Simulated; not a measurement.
Geometry relaxation of InAs (part 2 of 2)

The same run, continued: InAs (P6₃mc, 4 atoms in the cell); DFT r2SCAN, scalar-relativistic, plane waves, PAW, no spin polarisation; cutoff 500 eV, 12×12×6 k-mesh, Gaussian smearing of 0.02 eV. The structure was built on a prototype by a generator; it need not be a known phase.

Geometry of the input (Å; fractional positions):
```
4.2681  0.0000  0.0000
-2.1340  3.6963  0.0000
0.0000  0.0000  6.9698
In 0.0000  0.0000  0.0000
As 0.0000  0.0000  0.3750
In 0.3333  0.6667  0.5000
As 0.3333  0.6667  0.8750
```

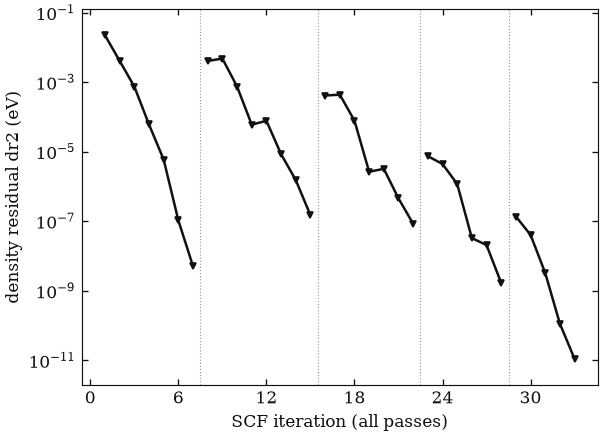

**Figure 1.** Convergence of the self-consistent field: density residual dr2 against the SCF iteration. The dotted lines part the SCF passes of the relaxation: geometry steps, rejected trials and re-solves on a re-selected basis. The 5 passes take 5 to 8 iterations each, 33 in all.

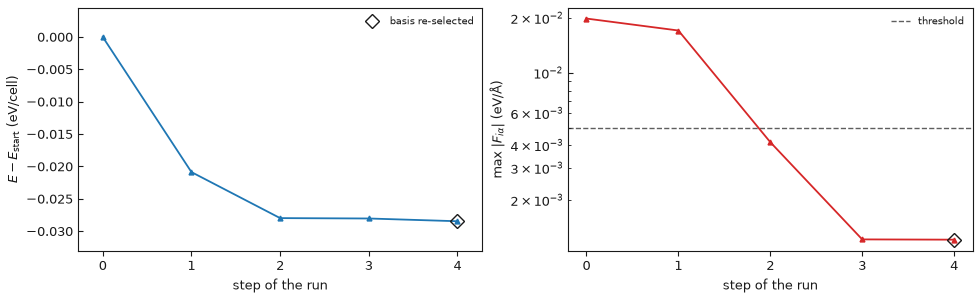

**Figure 2.** Progress of the relaxation, step by step (the first geometry is step 0 here and step 1 in the log).

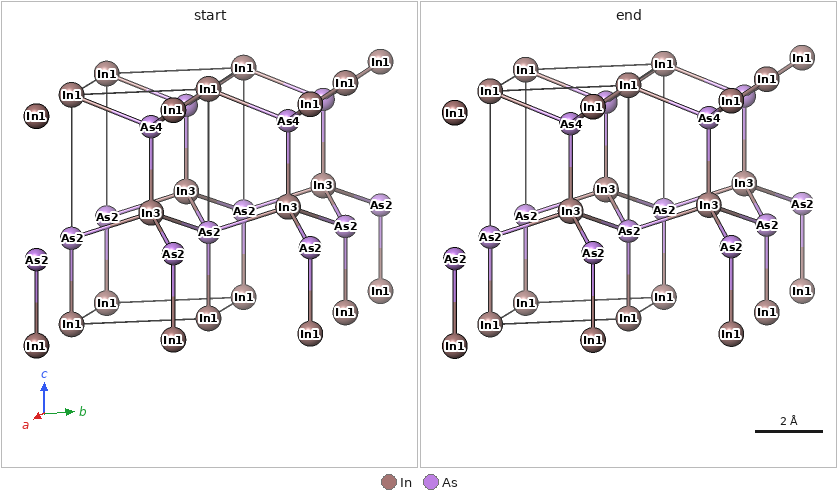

**Figure 3.** Before (left) and after (right) the relaxation, at one scale (ball-and-stick view of the cell of the calculation, repeated 2 × 2 × 1, seen slightly off an axis). The energy falls by 28.0 meV per cell of the calculation in 3 geometry steps. Largest force component: 0.02 eV/Å at the start, 0.0012 eV/Å at the end. Pressure: 2.26 GPa at the start and 0.01 GPa at the end. No atom moves by more than 0.005 Å relative to the cell. Cell: a = b 4.268 → 4.310 Å (+1.0 %), c 6.970 → 7.085 Å (+1.7 %). Volume +3.6 %. Among the contacts that change: In1–As2 2.614 → 2.652 Å, As2–In3 2.614 → 2.643 Å. The space group stays P6_3mc (No. 186). A last SCF at the same geometry on a re-selected plane-wave basis shifts the energy by −0.4 meV per cell of the calculation. (Atoms are counted from 1 in the order of the input.)

```
basis re-selected at this cell: Δ(F+E_penalty+E_count) = -4.240e-4 eV, ΔP = +0.004 GPa vs the last step (what re-selecting the basis moved, of the pressure what is left beyond the Pulay correction that the steps carried, after the strain that the cell walked since its last selection, with what the two solves' SCF thresholds leave and, on support functions, any second-order correction that the steps lacked; it is no measure of the basis error at this ecutwfc). This SCF's stress stands 1.74e-2 GPa from its target on what of the cell is left free (relax.cell.stress_tol is 5.00e-2 GPa) and its largest allowed force component is 1.21e-3 eV/Å (relax.f_tol is 5.00e-3 eV/Å): within both
SCF converged after 5 iterations
Free energy (F): -20954.329176 eV
Harris-Foulkes:  -20954.329176 eV  (|F-HF|=1.27e-10)
Internal energy: -20954.329176 eV  (E = F + TS)
E sigma→0 (E₀):  -20954.329176 eV
Fermi energy:    7.333303 eV
--- Per-component energies (eV) ---
  E_band       = -679.990103
  E_kinetic    = 692.027300
  E_local      = -6652.102449  (includes V_loc(G=0)·N_el)
  E_nonlocal   = -603.998381
  E_hartree    = 3215.043607
  E_xc         = -549.374219
  E_vxc        = -380.819870  (∫ρ·V_xc dr)
  E_paw        = -12066.268274  (= ΣΔE_a)
  E_vpaw       = -188.678028  (= ΣTr[D̂ρ^β])
  E_aug_tail   = 0.000001  (compensation charges beyond the density's cutoff)
  E_vtau       = 23.494297  (kinetic-family band-sum trace: ∫τ·v_τ [+ j·A + Jᵃ·Aᵃ] dr)
  E_ewald      = -4988.673037
  E_core_change = -0.983724  (= ΣΔE_core)
  E_smearing   = -0.000000  (= −TS)
  E_closure    = 0.000000  (closes the sum)
  Σ components = -20954.329176   (vs F -20954.329176, Δ=0.00e0)
--- Forces (eV/Å), atoms counted from 1 ---
  atom   1  In    -0.00000000     0.00000000    -0.00121282
  atom   2  As    -0.00000000     0.00000000     0.00121285
  atom   3  In     0.00000000    -0.00000000    -0.00121282
  atom   4  As     0.00000000    -0.00000000     0.00121285
  max |Σ_I F_I| component: 7.13e-8 eV/Å
--- Stress (GPa, compression-positive) ---
        0.017405      -0.000000       0.000000
        0.000000       0.017405      -0.000000
       -0.000000      -0.000000       0.001085
  P = ⅓ Tr σ = 0.0120 GPa (0.120 kbar)
--- Band table (eV; the first three rows and the last of 76) ---
  k-point 0: bands = ["-28.3362", "-28.3362", "-28.3341", "-28.3341", "-28.3340", "-28.3340", "-28.3254", "-28.3254", "-28.3251", "-28.3251", "-7.7428", "-7.6251", "-7.6207", "-7.6207", "-7.6006", "-7.6006", "-7.5109", "-7.5109", "-7.4899", "-7.4899", "-4.8885", "-3.4439", "1.4879", "6.2311", "6.2311", "7.1355", "7.2647", "7.2647", "7.3999", "8.2995", "11.3660", "11.3660", "11.6705", "12.9581"]
  k-point 1: bands = ["-28.3362", "-28.3362", "-28.3341", "-28.3341", "-28.3340", "-28.3340", "-28.3254", "-28.3254", "-28.3251", "-28.3251", "-7.7353", "-7.6336", "-7.6196", "-7.6196", "-7.6022", "-7.6022", "-7.5093", "-7.5093", "-7.4911", "-7.4911", "-4.8169", "-3.5843", "1.7660", "6.0045", "6.2886", "6.2886", "7.1793", "7.1793", "8.3694", "8.3716", "11.4467", "11.4467", "11.5537", "12.7964"]
  k-point 2: bands = ["-28.3362", "-28.3362", "-28.3341", "-28.3341", "-28.3341", "-28.3341", "-28.3254", "-28.3254", "-28.3252", "-28.3252", "-7.7148", "-7.6561", "-7.6164", "-7.6164", "-7.6064", "-7.6064", "-7.5050", "-7.5050", "-7.4945", "-7.4945", "-4.6099", "-3.9171", "2.5061", "4.7381", "6.4523", "6.4523", "6.9615", "6.9615", "8.5758", "8.9346", "11.6750", "11.6750", "11.7368", "12.4255"]
  k-point 75: bands = ["-28.3359", "-28.3359", "-28.3341", "-28.3341", "-28.3340", "-28.3340", "-28.3251", "-28.3251", "-28.3251", "-28.3251", "-7.7697", "-7.7697", "-7.5754", "-7.5754", "-7.5722", "-7.5722", "-7.5041", "-7.5041", "-7.5027", "-7.5027", "-3.0110", "-3.0110", "1.5182", "1.5182", "4.0829", "4.0829", "5.7873", "5.7873", "9.7250", "9.7250", "12.1461", "12.1461", "13.1718", "13.1718"]
--- Relaxed structure (4 steps of the walk, 4 accepted, 1 SCFs on fresh bases) ---
  F+E_penalty+E_count = -20954.32917574 eV   max|allowed force component| = 1.213e-3 eV/Å   (the final SCF, on the basis selected at the relaxed cell)
  cell:  # Å, volume = 113.9687 Å³
    - [4.309726426000714, -2.914907808816714e-7, -2.078896866008254e-18]
    - [-2.1548629605619354, 3.7323327140231246, 1.0394483112345795e-18]
    - [-3.394823970990529e-18, 1.494348458932802e-33, 7.085258172226768]
  atoms:
    - { symbol: In, position: [3.237110369918428e-17, -2.312964641610148e-17, 0.000344227288035385] }
    - { symbol: As, position: [3.239190634634338e-17, -2.3129646414476816e-17, 0.3746557727119646] }
    - { symbol: In, position: [0.3333333333333333, 0.6666666666666666, 0.5003442272880353] }
    - { symbol: As, position: [0.3333333333333333, 0.6666666666666666, 0.8746557727119644] }
```

Trajectory as extended XYZ (Å, eV, eV/Å), 5 frames, from step=1 to step=5:
```
4
Lattice="4.2681 0.0000 0.0000 -2.1340 3.6963 0.0000 0.0000 0.0000 6.9698" Properties=species:S:1:pos:R:3:forces:R:3 step=1 energy=-20954.30072 pressure_GPa=2.26
In    0.0000    0.0000    0.0000    0.0000   0.0000  -0.0199
As    0.0000    0.0000    2.6137    0.0000   0.0000   0.0199
In    0.0000    2.4642    3.4849    0.0000   0.0000  -0.0199
As    0.0000    2.4642    6.0986    0.0000   0.0000   0.0199
4
Lattice="4.3303 0.0000 0.0000 -2.1652 3.7502 0.0000 0.0000 0.0000 7.1469" Properties=species:S:1:pos:R:3:forces:R:3 step=2 energy=-20954.32158 pressure_GPa=-1.00
In    0.0000    0.0000    0.0054    0.0000   0.0000  -0.0171
As    0.0000    0.0000    2.6747    0.0000   0.0000   0.0171
In    0.0000    2.5001    3.5788    0.0000   0.0000  -0.0171
As    0.0000    2.5001    6.2482    0.0000   0.0000   0.0171
4
Lattice="4.3129 0.0000 0.0000 -2.1565 3.7351 0.0000 0.0000 0.0000 7.0855" Properties=species:S:1:pos:R:3:forces:R:3 step=3 energy=-20954.32869 pressure_GPa=-0.08
In    0.0000    0.0000    0.0016    0.0000   0.0000   0.0042
As    0.0000    0.0000    2.6554    0.0000   0.0000  -0.0042
In    0.0000    2.4901    3.5444    0.0000   0.0000   0.0042
As    0.0000    2.4901    6.1982    0.0000   0.0000  -0.0042
4
Lattice="4.3097 0.0000 0.0000 -2.1549 3.7323 0.0000 0.0000 0.0000 7.0853" Properties=species:S:1:pos:R:3:forces:R:3 step=4 energy=-20954.32875 pressure_GPa=0.01
In    0.0000    0.0000    0.0024    0.0000   0.0000  -0.0012
As    0.0000    0.0000    2.6545    0.0000   0.0000   0.0012
In    0.0000    2.4882    3.5451    0.0000   0.0000  -0.0012
As    0.0000    2.4882    6.1972    0.0000   0.0000   0.0012
4
Lattice="4.3097 0.0000 0.0000 -2.1549 3.7323 0.0000 0.0000 0.0000 7.0853" Properties=species:S:1:pos:R:3:forces:R:3 step=5 energy=-20954.32918 pressure_GPa=0.01
In    0.0000    0.0000    0.0024    0.0000   0.0000  -0.0012
As    0.0000    0.0000    2.6545    0.0000   0.0000   0.0012
In    0.0000    2.4882    3.5451    0.0000   0.0000  -0.0012
As    0.0000    2.4882    6.1972    0.0000   0.0000   0.0012
```

Results in brief:

```csv
quantity,value
outcome,converged
space group (tolerance 0.01 Å),P6₃mc (186)
electrons treated,56
free energy,−20954.3292 eV
Fermi energy,7.333 eV
gap on the k-point mesh,0.14 eV
pressure,0.01 GPa
final volume,113.97 Å³
largest force (length of the vector) at the end,0.001 eV/Å
final cell,"a = 4.310 Å, b = 4.310 Å, c = 7.085 Å, α = 90.00°, β = 90.00°, γ = 120.00°"
wall time,11 min
peak memory,0.73 GiB
```

Hardware: one thread of Intel Xeon at 2.5 GHz (Skylake/Cascade Lake). The host was shared with other jobs. The program was a development build.
